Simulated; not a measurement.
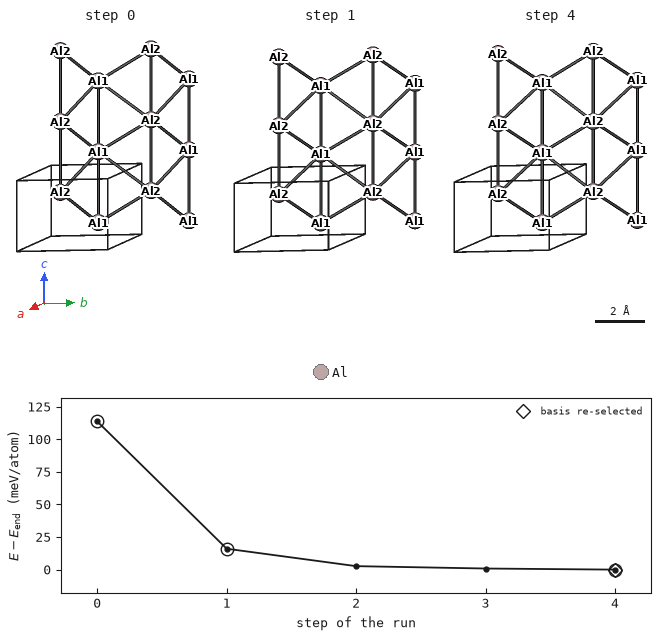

Frames of a relaxation of crystalline Al (a generated structure, set up in Cmcm) (coarse preliminary run), marked on the history of the run. A ball-and-stick model of the cell of the calculation, repeated 1 × 2 × 3 with one cell outlined, seen slightly off an axis.

Level of theory: DFT PBE, scalar-relativistic, plane waves, PAW. (plane-wave cutoff 420 eV; k-point mesh 6 × 6 × 6; occupations gaussian; smearing width 0.1 eV; no spin polarisation; cell and atoms relaxed; force threshold 0.04 eV/Å; at most 70 steps)

Q: Describe the path.

A: Over 3 accepted moves (4 points after the start) the energy falls by 114 meV per atom. The largest force component goes from 1.6 to 0.0046 eV/Å. The pressure goes from 5.80 to 0.02 GPa. The SCF was repeated once at an unchanged geometry on a basis and grid sized afresh for the cell, which shifted the energy by 0.8 meV per atom at most. The largest moves relative to the cell, 0.10 Å, are those of Al1 and Al2. Al1 goes along [−1 1 0]. The drawn cell changes as follows: a = b 3.801 → 3.992 Å (+5.0 %), c 3.001 → 2.966 Å (−1.2 %), γ 118.4° → 119.7°; the volume changes by +7.6 %. Near-neighbour distances that change, for instance: Al1–Al2 2.488 → 2.744 Å, Al1–Al1 3.001 → 2.966 Å, Al1–Al2 (another image) 2.771 → 2.743 Å. The space group stays Cmcm (No. 63). The run took 11 s on 1 thread of Intel(R) Xeon(R) Processor @ 2.50GHz (Skylake/Cascade Lake), on a shared host, peak memory 0.32 GiB. Energy changes below include the shifts from bases selected anew. From step 0 to 1: Al atoms move most (0.06 Å), volume +3.4 %, energy −97.7 meV per atom. From step 1 to 4: Al atoms move most (0.05 Å), volume +4.0 %, energy −16.0 meV per atom.

| step | E − E(0), meV/atom | largest force component, eV/Å | pressure, GPa | volume, Å³/atom | note |
| --- | --- | --- | --- | --- | --- |
| 0 | 0.00 | 1.5702 | 5.80 | 19.078 |  |
| 1 | -97.68 | 0.4360 | 2.59 | 19.724 |  |
| 2 | -111.04 | 0.1474 | 0.53 | 20.339 |  |
| 3 | -112.86 | 0.0051 | -0.04 | 20.521 |  |
| 4 | -113.71 | 0.0046 | 0.02 | 20.521 | same geometry, new basis |
